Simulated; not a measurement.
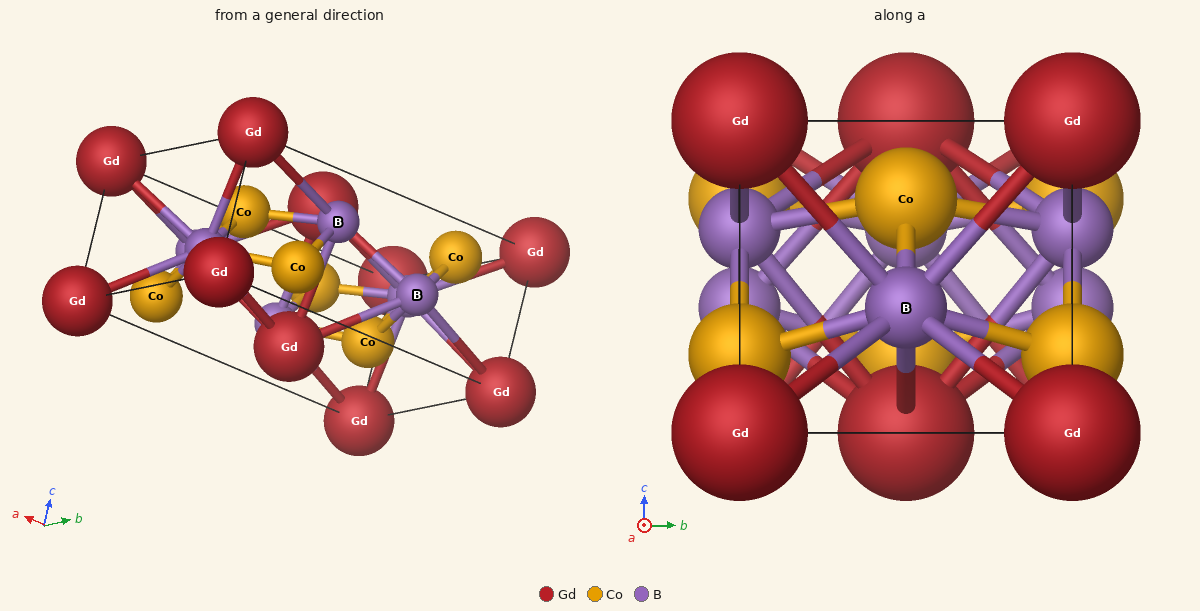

A ball-and-stick rendering, viewed from a general direction and along the a axis. Atoms at the boundary of the conventional unit cell (the box) are drawn once for each face, edge or corner they touch.

The box has a = 10.224 Å, b = 3.555 Å, c = 3.555 Å, α = 90.00°, β = 110.35°, γ = 90.00°.

The composition is GdCo2B2.

### Identify the Bravais lattice.

Base-centred monoclinic.

### Space group?

Cm (No. 8), with Gd on 2a, Co on 2a, Co on 2a, B on 2a and B on 2a.

### In how many dimensions do the bonds extend?

The bonds build a three-dimensional framework.

The model was built from a structure type known for this compound. The cell was then strained or its atoms displaced on purpose. The program was used for an electronic-structure calculation on it.

At this level of theory the cell isn't at rest (force components up to 2.5 eV/Å), so its distances can differ from those at equilibrium, the more so the softer the solid.

Run time: the PBE single point behind this (5 atoms in its input) took 77 s (wall time) on 4 threads of Arm Neoverse V2, with a peak memory of 1.7 GiB. The host was shared, and the program was a development build.
